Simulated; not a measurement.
**WS: geometry relaxation**

WS (Fm-3m, 2 atoms in the cell), computed with DFT PBEsol, scalar-relativistic, plane waves, PAW, no spin polarisation.

The structure was built on a prototype by a generator; it need not be a known phase. Figures and captions count atoms from 1; the log counts them from 0 in places.

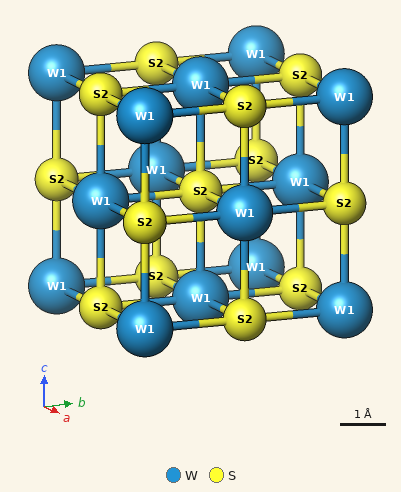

*The structure as given in the input (ball-and-stick view of the cell 4 times as large as that of the calculation, set on its symmetry axes, seen slightly off an axis; atoms are numbered from 1 in the order of the input). An atom can appear more than once, as a periodic image.*

Near neighbours in the periodic cell (some may lie outside the picture): W has 6 S at 2.45 Å; S has 6 W at 2.45 Å.

**Key numbers**

```csv
quantity,value
outcome,converged
space group (tolerance 0.01 Å),Fm-3m (225)
electrons treated,20
free energy,−11140.2229 eV
Fermi energy,18.574 eV
gap on the k-point mesh,none (metallic)
pressure,−0.04 GPa
final volume,29.41 Å³
largest force (length of the vector) at the end,under 0.001 eV/Å
final cell,"a = 3.465 Å, b = 3.465 Å, c = 3.465 Å, α = 60.00°, β = 60.00°, γ = 60.00°"
hardware,"1 thread of Intel Xeon @ 2.50GHz (Skylake/Cascade Lake), 192 GiB of memory available, shared host"
wall time,13 s
peak memory,0.41 GiB
```

Spin–orbit coupling is left out, which matters for W.

**Input file**
```yaml
crystal:
  lattice:
    - [0.0, 2.4490622249, 2.4490622249]
    - [2.4490622249, 0.0, 2.4490622249]
    - [2.4490622249, 2.4490622249, 0.0]
  atoms:
    - { symbol: W, position: [0.0, 0.0, 0.0] }
    - { symbol: S, position: [0.5, 0.5, 0.5] }
basis:
  ecutwfc: 420
kpoints:
  mp_grid: { grid: [14, 14, 14] }
hamiltonian:
  xc: pbesol
scf:
  occupations: { method: gaussian, width: 0.1 }
output:
  forces: true
  stress: true
  eigenvalues: true
  write_density: true
  write_potential: true
  elf: true
  volumetric_format: npy
relax:
  adjacent_minimum: "off"
  f_tol: 0.01
  max_steps: 80
  cell: { stress_tol: 0.05 }
```

Run as:
```bash
dft run input.yaml --threads 1 --pin off --max-ram 2560MiB --backend cpu --events-out ev --progress --plain --runs-dir out
```

**Output**
```
Engine: dft, x86_64-unknown-linux-gnu
Pseudopotentials: kind: paw
Pseudopotential: W, paw, valence charge 14, recommended cutoff 420 eV (normal), W.paw
Pseudopotential: S, paw, valence charge 6, recommended cutoff 420 eV (normal), S.paw
Functional definition: PBEsol
  exchange = pbesol_x
  correlation = pbesol_c
Crystal: 2 atoms, lattice volume = 29.378 Å³
Basis set: ecut = 420 eV, 537 PW (Γ), exchange–correlation on 48×48×48 points (8 copies of the dense FFT grid, shifted against one another)
Bands: 14, of which v1, the nominal top of the filled ones, is band 10 counted from 1 (9 counted from 0)
Symmetry: 48 space group operations
Space group: Fm-3m (ITA 225), of the structure as read, at distance tolerance 3.1e-5 Å
k-points: 104 of 2744
Non-local potential: W, projectors of the file, l = 0: 3, l = 1: 2, l = 2: 2, l = 3: 1
Non-local potential: S, projectors of the file, l = 0: 2, l = 1: 2, l = 2: 2
PAW form: soft (Blöchl's): semilocal exchange-correlation on the pseudo side does not see the compensation charge
PAW frozen core: W, regenerated for the run's functional, and the local potential with it (the file was generated under x = pbe(κ = 0.804, μ = 0.2195149727645171), c = pbe(β = 0.06672455060314922))
PAW frozen core: S, regenerated for the run's functional, and the local potential with it (the file was generated under x = pbe(κ = 0.804, μ = 0.2195149727645171), c = pbe(β = 0.06672455060314922))
PAW one-centre angular grid: W, 590 points (default); XC on 64 Gauss nodes
PAW one-centre angular grid: S, 110 points (default); XC on 64 Gauss nodes
Initial density: superposition of atomic densities (neutral atoms: chi_scale 0, normalization atom), corrected by the library's trained network
Initial wavefunctions: pseudopotential atomic-orbital guess
Functional: x = pbesol(κ = 0.804, μ = 0.12345679012345678), c = pbesol(β = 0.046)
SCF iter   1: F=—  HF=-11140.231075 eV  |F-HF|=—  |Δ(HF+E_count)|=         —  Δρ=8.07e-3  dr2=3.13e-2  ethr=1.77e-3  ⟨swp⟩=5.0  Hψ=8415  notcnv=0
preconditioner: auto → none  [metal: Δε(μ)=0.011 eV  Ē_g=9.012 eV  σ=0.100 eV  W_gap=0.06  n_scr=8 (ndim 8)  ℏωp=23.7 eV  f_vac=0.000  D(μ)=2.43/eV (n_scr^D=26)  sad-step TF]
SCF iter   2: F=—  HF=-11140.226580 eV  |F-HF|=—  |Δ(HF+E_count)|=   4.50e-3  Δρ=5.43e-3  dr2=1.44e-2  ethr=1.56e-4  ⟨swp⟩=1.0  Hψ=2288  notcnv=0
SCF iter   3: F=—  HF=-11140.222885 eV  |F-HF|=—  |Δ(HF+E_count)|=   3.69e-3  Δρ=3.76e-4  dr2=4.82e-5  ethr=7.20e-5  ⟨swp⟩=2.0  Hψ=1977  notcnv=0
SCF iter   4: F=—  HF=-11140.222891 eV  |F-HF|=—  |Δ(HF+E_count)|=   5.62e-6  Δρ=5.07e-5  dr2=4.13e-7  ethr=2.41e-7  ⟨swp⟩=2.0  Hψ=2097  notcnv=0
iter 5 did not close the SCF: its close was put off for the readings that it lacked (scf_convergence_deferred on its scf_iter line)
SCF iter   5: F=-11140.222892 eV  HF=-11140.222892 eV  |F-HF|=1.81e-9  |Δ(HF+E_count)|=   7.24e-7  Δρ=7.66e-6  dr2=1.00e-8  ethr=2.07e-9  ⟨swp⟩=2.2  Hψ=2058  notcnv=0
SCF iter   6: F=-11140.222892 eV  HF=-11140.222892 eV  |F-HF|=1.49e-10  |Δ(HF+E_count)|=   3.52e-9  Δρ=7.58e-7  dr2=1.67e-10  ethr=5.02e-11  ⟨swp⟩=5.9  Hψ=8676  notcnv=0
SCF 1 converged in 6 iterations: F = -11140.222892 eV  dr2 = 1.67e-10
  greatest PAW one-centre occupation: 1.000 electrons in one spin orbital (limit 2), on the W atom at site 0 (counted from 0), in its partial waves of l = 0
relax step   1: F+E_penalty+E_count = -11140.22289172 eV  Δ(F+E_penalty+E_count) = +0.000e0 eV  max|allowed force component| = 2.367e-29 eV/Å  Δτ_max = 0.0000 Å  P = +0.186 GPa  Ω = 29.378 Å³  (6 SCF iters, dr2 threshold 1.00e-7 eV, accepted)
Crystal: 2 atoms, lattice volume = 29.409 Å³
Basis set: ecut = 420 eV, 561 PW (Γ), exchange–correlation on 48×48×48 points (8 copies of the dense FFT grid, shifted against one another)
Initial density: handed on by an earlier stage of this run
Initial wavefunctions: those handed on with the density
iter 1 solved again at ethr=3.48e-9 eV; its pass at ethr=3.10e-3 eV (dr2=6.96e-7 eV) is discarded
SCF iter   1: F=—  HF=-11140.222913 eV  |F-HF|=—  |Δ(HF+E_count)|=         —  Δρ=3.89e-5  dr2=4.81e-7  ethr=3.48e-9  ⟨swp⟩=2.0  Hψ=8862  notcnv=0
preconditioner: auto → none  [metal: Δε(μ)=0.012 eV  Ē_g=9.049 eV  σ=0.100 eV  W_gap=0.07  n_scr=8 (ndim 8)  ℏωp=23.7 eV  f_vac=0.000  D(μ)=2.42/eV (n_scr^D=26)]
iter 2 did not close the SCF: its close was put off for the readings that it lacked (scf_convergence_deferred on its scf_iter line)
SCF iter   2: F=-11140.222899 eV  HF=-11140.222899 eV  |F-HF|=1.91e-8  |Δ(HF+E_count)|=   1.46e-5  Δρ=1.56e-5  dr2=5.91e-8  ethr=2.40e-9  ⟨swp⟩=2.1  Hψ=1850  notcnv=0
iter 3 did not close the SCF: its close was put off for the readings that it lacked (scf_convergence_deferred on its scf_iter line)
SCF iter   3: F=-11140.222899 eV  HF=-11140.222899 eV  |F-HF|=3.27e-11  |Δ(HF+E_count)|=   1.12e-8  Δρ=2.18e-6  dr2=9.86e-10  ethr=2.95e-10  ⟨swp⟩=1.7  Hψ=1639  notcnv=0
iter 4 did not close the SCF: its close was put off for the readings that it lacked (scf_convergence_deferred on its scf_iter line)
SCF iter   4: F=-11140.222899 eV  HF=-11140.222899 eV  |F-HF|=1.82e-12  |Δ(HF+E_count)|=  7.28e-12  Δρ=2.55e-7  dr2=7.44e-12  ethr=4.93e-12  ⟨swp⟩=2.5  Hψ=2209  notcnv=0
iter 5 did not close the SCF: its close was put off for the readings that it lacked (scf_convergence_deferred on its scf_iter line)
SCF iter   5: F=-11140.222899 eV  HF=-11140.222899 eV  |F-HF|=1.82e-12  |Δ(HF+E_count)|=  1.82e-12  Δρ=4.84e-8  dr2=4.49e-13  ethr=1.00e-12  ⟨swp⟩=1.0  Hψ=1460  notcnv=0
SCF iter   6: F=-11140.222899 eV  HF=-11140.222899 eV  |F-HF|=1.82e-12  |Δ(HF+E_count)|=    0.00e0  Δρ=2.47e-9  dr2=8.57e-16  ethr=1.00e-12  ⟨swp⟩=3.8  Hψ=5505  notcnv=0
SCF 2 converged in 6 iterations: F = -11140.222899 eV  dr2 = 8.57e-16
relax step   2: F+E_penalty+E_count = -11140.22289865 eV  Δ(F+E_penalty+E_count) = -6.934e-6 eV  max|allowed force component| = 1.512e-30 eV/Å  Δτ_max = 0.0000 Å  P = -0.038 GPa  Ω = 29.409 Å³  energy of the carried Pulay correction = -7.247e-6 eV  (6 SCF iters, accepted)
Initial wavefunctions: pseudopotential atomic-orbital guess (no wavefunctions were taken with the density)
iter 1 solved again at ethr=2.93e-8 eV; its pass at ethr=3.10e-3 eV (dr2=5.86e-6 eV) is discarded
SCF iter   1: F=—  HF=-11140.222926 eV  |F-HF|=—  |Δ(HF+E_count)|=         —  Δρ=5.25e-5  dr2=1.70e-8  ethr=2.93e-8  ⟨swp⟩=3.1  Hψ=12473  notcnv=0
SCF iter   2: F=—  HF=-11140.222912 eV  |F-HF|=—  |Δ(HF+E_count)|=   1.47e-5  Δρ=2.63e-5  dr2=4.29e-9  ethr=8.49e-11  ⟨swp⟩=2.2  Hψ=2135  notcnv=0
SCF iter   3: F=—  HF=-11140.222912 eV  |F-HF|=—  |Δ(HF+E_count)|=   1.33e-7  Δρ=6.04e-7  dr2=1.20e-10  ethr=2.14e-11  ⟨swp⟩=1.0  Hψ=1457  notcnv=0
iter 4 did not close the SCF: its close was put off for the readings that it lacked (scf_convergence_deferred on its scf_iter line)
SCF iter   4: F=-11140.222912 eV  HF=-11140.222912 eV  |F-HF|=1.82e-12  |Δ(HF+E_count)|=  2.36e-11  Δρ=1.59e-7  dr2=6.76e-12  ethr=1.00e-12  ⟨swp⟩=2.1  Hψ=1839  notcnv=0
iter 5 did not close the SCF: its close was put off for the readings that it lacked (scf_convergence_deferred on its scf_iter line)
SCF iter   5: F=-11140.222912 eV  HF=-11140.222912 eV  |F-HF|=7.28e-12  |Δ(HF+E_count)|=  5.46e-12  Δρ=1.98e-8  dr2=4.66e-14  ethr=1.00e-12  ⟨swp⟩=1.0  Hψ=1456  notcnv=0
iter 6 did not close the SCF: its close was put off for the readings that it lacked (scf_convergence_deferred on its scf_iter line)
SCF iter   6: F=-11140.222912 eV  HF=-11140.222912 eV  |F-HF|=5.46e-12  |Δ(HF+E_count)|=  1.27e-11  Δρ=4.43e-9  dr2=4.80e-15  ethr=1.00e-12  ⟨swp⟩=1.0  Hψ=1456  notcnv=0
iter 7 did not close the SCF: its close was put off for the readings that it lacked (scf_convergence_deferred on its scf_iter line)
SCF iter   7: F=-11140.222912 eV  HF=-11140.222912 eV  |F-HF|=1.82e-12  |Δ(HF+E_count)|=  9.09e-12  Δρ=1.47e-9  dr2=1.01e-15  ethr=1.00e-12  ⟨swp⟩=1.0  Hψ=1456  notcnv=0
SCF iter   8: F=-11140.222912 eV  HF=-11140.222912 eV  |F-HF|=0.00e0  |Δ(HF+E_count)|=    0.00e0  Δρ=3.01e-10  dr2=4.27e-17  ethr=1.00e-12  ⟨swp⟩=2.6  Hψ=4161  notcnv=0
SCF 3 converged in 8 iterations: F = -11140.222912 eV  dr2 = 4.27e-17
relax step   3: F+E_penalty+E_count = -11140.22291170 eV  Δ(F+E_penalty+E_count) = -1.305e-5 eV  max|allowed force component| = 2.827e-30 eV/Å  Δτ_max = 0.0000 Å  P = -0.038 GPa  Ω = 29.409 Å³  stress off target by 3.81e-2 GPa  SCF on the basis re-selected at this cell (its energy is not comparable with the rows above)  (8 SCF iters)
```

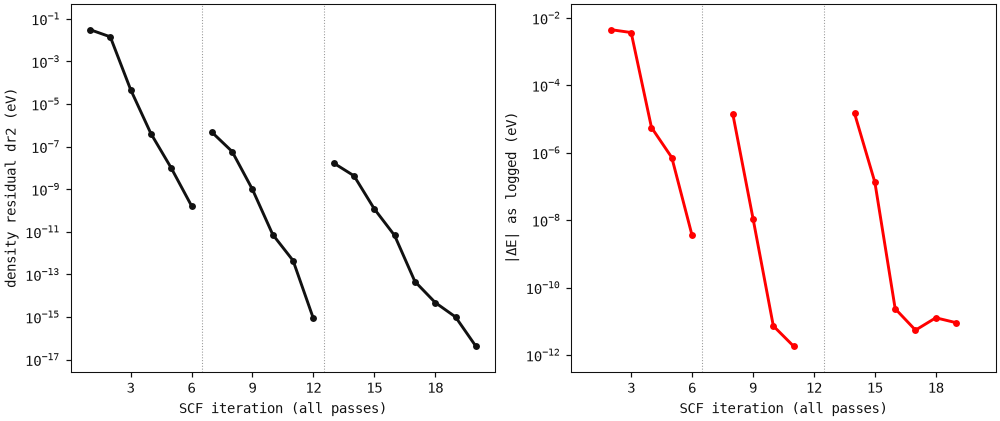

*Convergence of the self-consistent field: density residual dr2 and size of the energy change against the SCF iteration. The dotted lines part the SCF passes of the relaxation: geometry steps, rejected trials and re-solves on a re-selected basis.*

The passes take 6, 6 and 8 iterations.

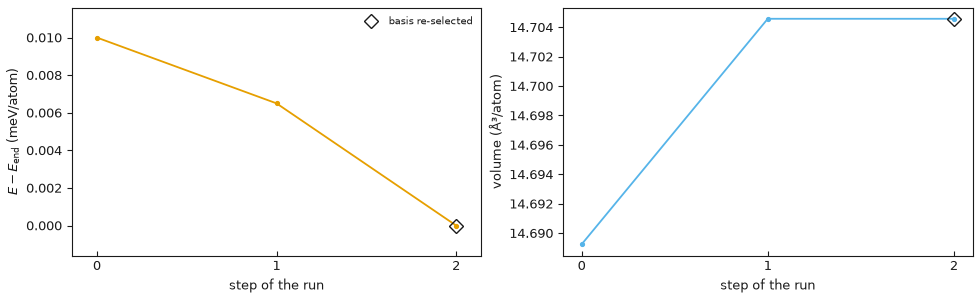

*Progress of the relaxation, step by step (the first geometry is step 0 here and step 1 in the log).*

After 1 geometry step the energy has fallen by next to nothing (0.0 meV per atom). All forces vanish by symmetry, so only the cell relaxes. The pressure goes from 0.19 to −0.04 GPa. No atom moves by more than 0.005 Å relative to the cell. Cell: a = b = c 4.898 → 4.900 Å (0.0 %). Volume +0.1 %. The space group stays Fm-3m (No. 225). A last SCF at the same geometry on a re-selected plane-wave basis shifts the energy by next to nothing (0.0 meV per atom).

```
basis re-selected at this cell: Δ(F+E_penalty+E_count) = -1.305e-5 eV, ΔP = -0.000 GPa vs the last step (what re-selecting the basis moved, of the pressure what is left beyond the Pulay correction that the steps carried, after the strain that the cell walked since its last selection, with what the two solves' SCF thresholds leave and, on support functions, any second-order correction that the steps lacked; it is no measure of the basis error at this ecutwfc). This SCF's stress stands 3.81e-2 GPa from its target on what of the cell is left free (relax.cell.stress_tol is 5.00e-2 GPa) and its largest allowed force component is 2.83e-30 eV/Å (relax.f_tol is 1.00e-2 eV/Å): within both
SCF converged after 8 iterations
Free energy (F): -11140.222912 eV
Harris-Foulkes:  -11140.222912 eV  (|F-HF|=0.00e0)
Internal energy: -11140.210804 eV  (E = F + TS)
E sigma→0 (E₀):  -11140.216858 eV
Entropy (-TS):   -0.012108 eV (-6.054 meV/atom)
Fermi energy:    18.573736 eV
--- Per-component energies (eV) ---
  E_band       = -90.803610
  E_kinetic    = 565.664183
  E_local      = -818.501332  (includes V_loc(G=0)·N_el)
  E_nonlocal   = 33.372446
  E_hartree    = 295.368701
  E_xc         = -362.984855
  E_vxc        = -328.355655  (∫ρ·V_xc dr)
  E_paw        = -9021.415668  (= ΣΔE_a)
  E_vpaw       = -133.720595  (= ΣTr[D̂ρ^β])
  E_aug_tail   = -0.000060  (compensation charges beyond the density's cutoff)
  E_ewald      = -1831.997960
  E_core_change = 0.283741  (= ΣΔE_core)
  E_smearing   = -0.012108  (= −TS)
  E_closure    = -0.000000  (closes the sum)
  Σ components = -11140.222912   (vs F -11140.222912, Δ=0.00e0)
--- Forces (eV/Å), atoms counted from 1 ---
  atom   1  W     -0.00000000     0.00000000     0.00000000
  atom   2  S      0.00000000    -0.00000000    -0.00000000
  max |Σ_I F_I| component: 2.50e-30 eV/Å
--- Stress (GPa, compression-positive) ---
       -0.038059      -0.000000      -0.000000
       -0.000000      -0.038059      -0.000000
       -0.000000      -0.000000      -0.038059
  P = ⅓ Tr σ = -0.0381 GPa (-0.381 kbar)
--- Band table (eV; the first three rows and the last of 104) ---
  k-point 0: bands = ["-56.1013", "-20.3525", "-20.3525", "-20.3525", "1.1552", "15.1602", "15.1602", "15.1602", "15.7101", "15.7101", "15.7101", "16.2898", "16.2898", "20.9288"]
  k-point 1: bands = ["-56.1009", "-20.3630", "-20.3537", "-20.3537", "1.2441", "14.3566", "14.4920", "14.4920", "15.8694", "15.8694", "16.1796", "17.0278", "17.0278", "21.3179"]
  k-point 2: bands = ["-56.0998", "-20.3922", "-20.3570", "-20.3570", "1.5036", "13.1430", "13.6228", "13.6228", "16.1735", "16.1735", "16.5900", "18.2694", "18.2694", "22.2755"]
  k-point 103: bands = ["-56.0911", "-20.4892", "-20.4658", "-20.4293", "3.1828", "11.2738", "11.3403", "11.6303", "17.1216", "18.3114", "18.5019", "19.7460", "20.2282", "25.4905"]
--- Relaxed structure (2 steps of the walk, 2 accepted, 1 SCFs on fresh bases) ---
  F+E_penalty+E_count = -11140.22291170 eV   max|allowed force component| = 2.827e-30 eV/Å   (the final SCF, on the basis selected at the relaxed cell)
  cell:  # Å, volume = 29.4091 Å³
    - [1.2041040377408636e-35, 2.449913618725969, 2.449913618725969]
    - [2.449913618725969, -1.273843008223897e-35, 2.449913618725969]
    - [2.449913618725969, 2.449913618725969, -1.0260483036274215e-34]
  atoms:
    - { symbol: W, position: [1.2287419680518448e-35, -2.0479032800864078e-35, -8.191613120345624e-37] }
    - { symbol: S, position: [0.5, 0.5, 0.5] }
```

**Trajectory as extended XYZ (Å, eV, eV/Å), 3 frames, from step=1 to step=3**
```
2
Lattice="0.0000 2.4491 2.4491 2.4491 0.0000 2.4491 2.4491 2.4491 0.0000" Properties=species:S:1:pos:R:3:forces:R:3 step=1 energy=-11140.22289 pressure_GPa=0.19
W     0.0000    0.0000    0.0000    0.0000   0.0000   0.0000
S     2.4491    2.4491    2.4491    0.0000   0.0000   0.0000
2
Lattice="0.0000 2.4499 2.4499 2.4499 0.0000 2.4499 2.4499 2.4499 0.0000" Properties=species:S:1:pos:R:3:forces:R:3 step=2 energy=-11140.22290 pressure_GPa=-0.04
W     0.0000    0.0000    0.0000    0.0000   0.0000   0.0000
S     2.4499    2.4499    2.4499    0.0000   0.0000   0.0000
2
Lattice="0.0000 2.4499 2.4499 2.4499 0.0000 2.4499 2.4499 2.4499 0.0000" Properties=species:S:1:pos:R:3:forces:R:3 step=3 energy=-11140.22291 pressure_GPa=-0.04
W     0.0000    0.0000    0.0000    0.0000   0.0000   0.0000
S     2.4499    2.4499    2.4499    0.0000   0.0000   0.0000
```

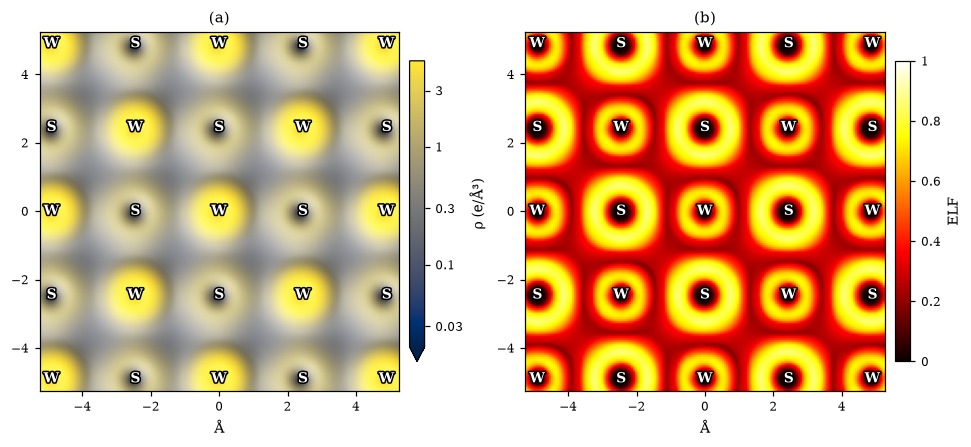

*(a) valence electron density; (b) electron localisation function on the (001) plane of the conventional cell.*

Atoms in the plane: W and S. W–S (2.45 Å): ρ at the midpoint is about 0.53 e/Å³; the ELF is about 0.35 at the midpoint. Away from the nuclei the density in this plane falls to 0.2 e/Å³ at its lowest. The strong features right at W lie inside the PAW spheres (semicore, d or f shells) and say nothing about bonding. The plotted fields are those of the smooth pseudo-waves, so they aren't physical inside the PAW spheres.

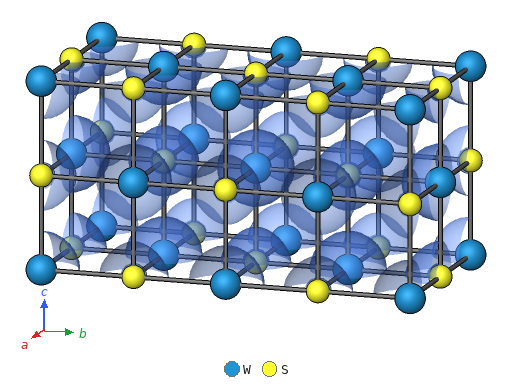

*Isosurface of the valence electron density at 0.8 e/Å³ (blue), seen slightly off an axis. Sticks mark near contacts. The outline is the cell set on symmetry axes.*

At this value the density breaks into separate islands; it holds about 60 % of the electrons treated as valence (semicore included). It is pinched off along the W–S (2.45 Å) contacts. On the grid the lowest density along these lines, outside the cores, is 0.53 e/Å³ (W–S, 2.45 Å).
